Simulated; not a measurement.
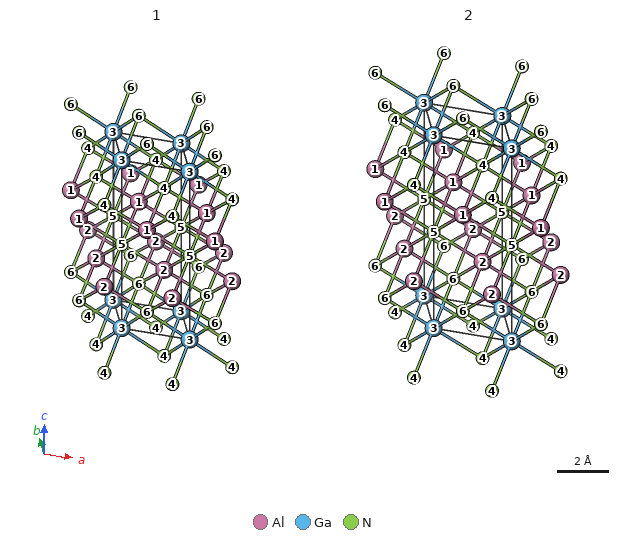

Two geometries of crystalline Al$_{2}$GaN$_{3}$ (a generated structure, set up in P-3m1) (coarse preliminary run), drawn at one scale. One is the start of a relaxation, the other its converged end. Style: ball-and-stick. Shown: the cell of the calculation, from a free direction.

Computed with DFT PBE, scalar-relativistic, plane waves, PAW. Set-up: plane-wave cutoff 420 eV; k-point mesh 6 × 6 × 2; occupations gaussian; smearing width 0.1 eV; no spin polarisation; cell and atoms relaxed; force threshold 0.04 eV/Å; at most 70 steps.

### Which of the two is the end point?

Structure 1 is the relaxed one. The largest moves relative to the cell, 0.067 Å, are those of N4 and N6. N6 goes along +c. Largest moves by element: N 0.067 Å, Al 0.023 Å. Ga stays in place. The volume changes by −34.1 %, with a = b 3.362 → 2.925 Å (−13.0 %), c 8.236 → 7.171 Å (−12.9 %). Some distances before and after: Al1–N4 2.378 → 2.044 Å, Al1–N5 2.378 → 2.056 Å, Ga3–N4 2.378 → 2.108 Å. Among the angles between lasting bonds that change: Al2–N6–Ga3 180.0° → 177.5°, N4–Ga3–N6 90.0° → 92.1°, Ga3–N6–Ga3 90.0° → 87.9°. The space group stays P-3m1 (No. 164). The energy falls by 5.064 eV per cell of the calculation in 6 accepted moves (8 points after the start). The largest force component goes from 0.64 to 0.007 eV/Å. The pressure goes from −39.23 to 0.01 GPa. At 2 points the geometry stayed and the basis and grid were re-selected for the new cell (energy shift of 17.1 meV per cell of the calculation at most each time). The run took 8.5 s on 1 thread of Intel(R) Xeon(R) 6975P-C (Granite Rapids), with other jobs on the host, peak memory 0.4 GiB.
